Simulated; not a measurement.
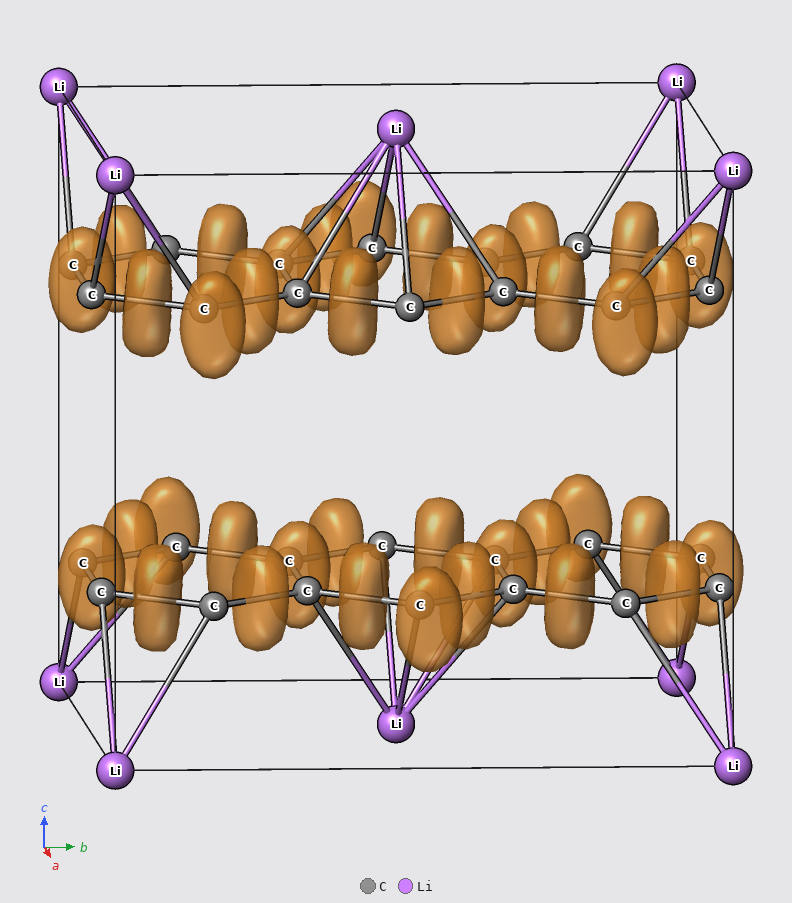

The picture shows: LiC12. Isosurface of the ELF at 0.8 (orange), seen at an oblique angle. Core shells and regions of very low density are left out. Sticks mark near contacts.

Space group C2/m; a generated structure, not necessarily the stable one; computed without spin polarisation.

Level of theory: DFT LDA, scalar-relativistic, plane waves, PAW.

Q: Where are the electrons localised?

A: The surface consists of 36 regions between bonded C–C atoms, counted in one cell of 26 atoms. Regions shared between cells count once. Along the contacts the grid gives the following. C–C (1.42 Å): the ELF peaks at about 0.95 between the atoms. Li–C (2.30 Å): the ELF peaks at about 0.65 in the valence shell of C, 0.7 Å from its nucleus, and is about 0.35 at the midpoint.

The LDA cell relaxation behind this (13 atoms in its input) took 5.5 min (wall time) on 4 threads of Arm Neoverse V1, with a peak memory of 1.5 GiB. The host was shared, and the program was a development build.
